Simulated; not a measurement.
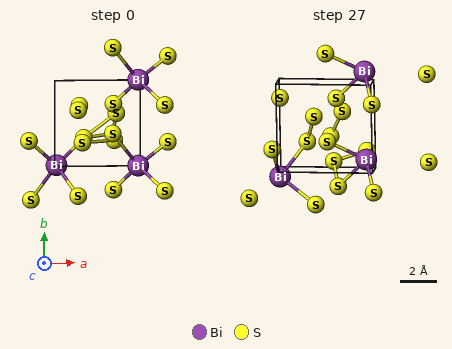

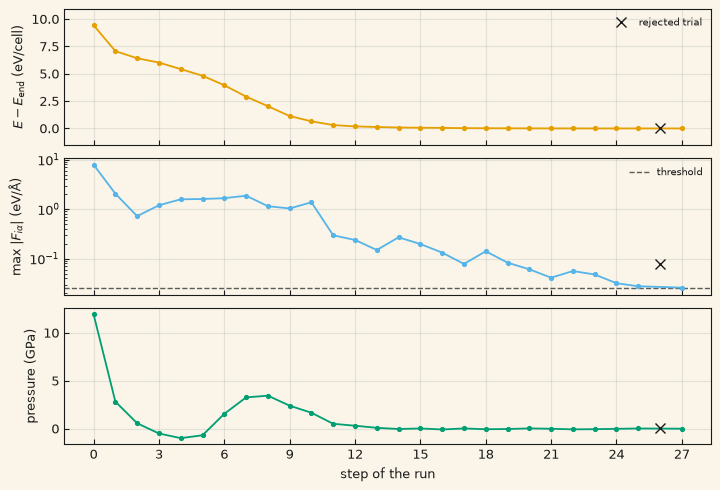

First and last geometry of a relaxation of crystalline BiS₄ (a generated structure, set up in P1) (coarse preliminary run), with the history of the run. A ball-and-stick model of the cell of the calculation, reduced to other axes, seen along the c axis. Lengths and directions refer to the drawn axes.

Computed with DFT PBE, scalar-relativistic, plane waves, PAW. Settings: plane-wave cutoff 420 eV; k-point mesh 4 × 4 × 2; occupations gaussian; smearing width 0.2 eV; no spin polarisation; cell and atoms relaxed; force threshold 0.025 eV/Å; at most 60 steps.

What do the curves and the structures tell?

The run was cut off at its time limit before the relaxation converged, so the last structure is only a point on the way. The largest move relative to the cell is that of an S atom, 1.83 Å along [3 −2 −1]. Largest moves by element: S 1.83 Å, Bi 0.96 Å. The volume changes by +32.0 %, with a 4.753 → 5.281 Å (+11.1 %), b 4.779 → 4.900 Å (+2.5 %), c 9.791 → 11.361 Å (+16.0 %), α 89.8° → 93.0°, β 88.1° → 89.9°, γ 89.5° → 92.0°. Among the contacts that change: Bi–S 2.435 → 4.526 Å, S–S 2.194 → 3.839 Å, S–S 2.579 → 4.069 Å, S–S 3.511 → 2.080 Å. New near contacts form: S–S (3.13 → 2.04 Å), S–S (3.13 → 2.09 Å), S–S (3.51 → 2.08 Å). Near contacts open: Bi–S (2.43 → 4.53 Å), S–S (2.19 → 3.84 Å), S–S (2.28 → 3.35 Å). Bond angles that change, for instance: Bi–S–S 145.7° → 104.1°, Bi–S–S 144.7° → 105.1°, S–Bi–S 114.9° → 85.6°. The space group stays P1 (No. 1). The energy falls by 9.436 eV per cell of the calculation in 26 accepted moves (27 points after the start). Largest force component: 8 eV/Å at the start, 0.026 eV/Å at the end. Pressure: 11.94 GPa at the start and 0.00 GPa at the end. The line search rejected the trial step at point 26 of the run, counted from 0.

Timing: the PBE cell relaxation behind this (10 atoms in its input) was stopped at its time limit after 9.6 min of wall time on one thread of Arm Neoverse V1, with a peak memory of 0.47 GiB. Launch command: `dft run input.yaml --threads 1 --pin off --max-ram 2560MiB --backend cpu --events-out ev --progress --plain --runs-dir out`. The host was shared, and the program was a development build.
